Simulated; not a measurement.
Input file:

```
crystal:
  lattice:
    - [-4.5023336723, 4.5023336723, 2.6381865744]
    - [4.5023336723, -4.5023336723, 2.6381865744]
    - [4.5023336723, 4.5023336723, -2.6381865744]
  atoms:
    - { symbol: Si, position: [0.6769940244, 0.6769940244, 0.3539880488] }
    - { symbol: Si, position: [0.3230059756, 0.3230059756, 0.6460119512] }
    - { symbol: Si, position: [0.3230059756, 0.6769940244, 0.0] }
    - { symbol: Si, position: [0.6769940244, 0.3230059756, 0.0] }
    - { symbol: O, position: [0.5, 0.5, 0.5] }
    - { symbol: O, position: [0.0, 0.0, 0.5] }
    - { symbol: O, position: [0.5, 0.7096137238, 0.2096137238] }
    - { symbol: O, position: [0.7096137238, 0.5, 0.2096137238] }
    - { symbol: O, position: [0.2903862762, 0.5, 0.7903862762] }
    - { symbol: O, position: [0.5, 0.2903862762, 0.7903862762] }
    - { symbol: O, position: [0.0, 0.5, 0.0] }
    - { symbol: O, position: [0.5, 0.0, 0.0] }
basis:
  ecutwfc: 420
kpoints:
  mp_grid: { grid: [6, 6, 6] }
hamiltonian:
  xc: pbe
scf:
  occupations: { method: gaussian, width: 0.02 }
output:
  forces: true
  stress: true
  eigenvalues: true
  write_density: true
  write_potential: true
  elf: true
  volumetric_format: npy
relax:
  adjacent_minimum: "off"
  f_tol: 0.01
  max_steps: 80
  cell: { stress_tol: 0.05 }
```

Launched as:

```sh
dft run input.yaml --threads 1 --pin off --max-ram 2560MiB --backend cpu --events-out ev --progress --plain --runs-dir out
```

Below, planes, directions and counts refer to the conventional cell (a = 9.01 Å, b = 9.01 Å, c = 5.27 Å, α = 90.00°, β = 90.00°, γ = 90.00°).

The fields are those of the relaxed geometry.

Space group I4/mmm; a structure generated by program, which may or may not match a known phase.

These are results of an electronic-structure code, DFT PBE, scalar-relativistic, plane waves, PAW, not measurements.

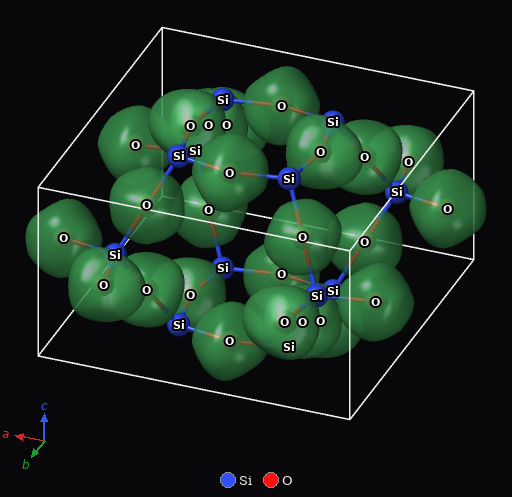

SiO2. Isosurface of the ELF at 0.6 (green), seen at an oblique angle. Core shells and regions of very low density are left out. Sticks mark near contacts.

Core electrons are frozen (PAW), and the valence fields are smoothed inside the atomic spheres.

### Where are the electrons localised?

At this value the surface marks out 16 regions on O in which the atom's valence shell and bonds are merged, counted in one cell of 24 atoms. Regions shared between cells count once.

Values along some short contacts:
Si–O (1.61 Å): the ELF peaks at about 0.85 between the atoms; a polar covalent bond.

Time and hardware: a run of the PBE cell relaxation behind this (12 atoms in its input) took 59 s of wall time on one thread of Intel Xeon Platinum 8259CL (Skylake/Cascade Lake), with a peak memory of 0.64 GiB. The host was shared, so the time is rough. The program was a development build.
